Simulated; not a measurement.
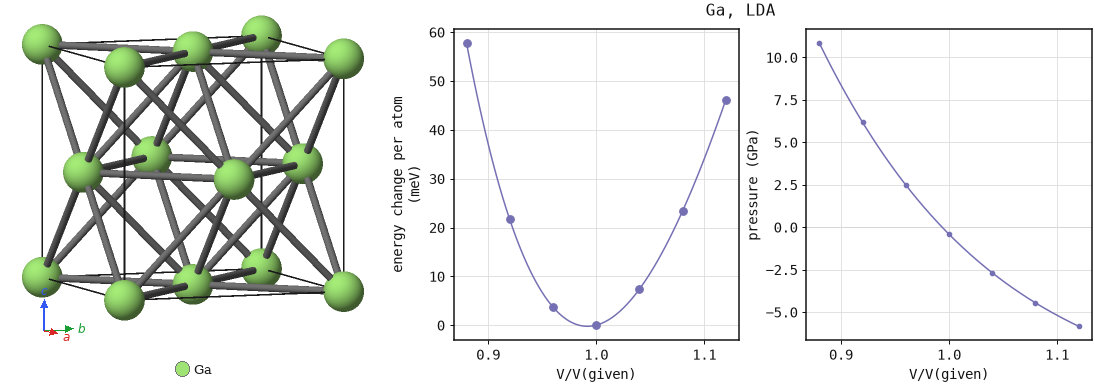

**Figure.** Energy change per atom and pressure against V/V(given) for Ga, space group Fm-3m (No. 225). The conventional cell is drawn beside the plot.

V(given) is 17.19 Å³/atom.

A third-order Birch–Murnaghan fit gives V0 = 17.05 Å³/atom, B0 = 67 GPa and B′ = 5.1. The energy change per atom is 57.74 meV at V/V(given) 0.88 and 46.20 meV at 1.12; the lowest computed point is at V/V(given) 1.00 (0.00 meV). The pressure falls from 10.84 GPa at V/V(given) 0.88 to −5.83 GPa at 1.12, and changes sign near 0.99.

Calculation: plane-wave DFT, scalar-relativistic PAW made under PBE with cores redone for the functional, no dispersion; the given relaxed cell is scaled uniformly, energy at zero smearing counts from the unscaled cell, pressure at the given Fermi-Dirac smearing is positive in compression. Level: LDA, no spin polarisation.

wave cutoff 420 eV; smearing width 0.1 eV; k mesh 15×15×15.

Cell as given: a = 2.897 Å, b = 2.897 Å, c = 2.897 Å, α = 60.00°, β = 60.00°, γ = 60.00°; 1 atom.

Timing: 7 timed runs behind this took 1.1 to 1.9 s of wall time each (median 1.2 s), on 2 threads of Intel Xeon Platinum 8375C (Ice Lake). The hosts were shared, and the program was a development build.
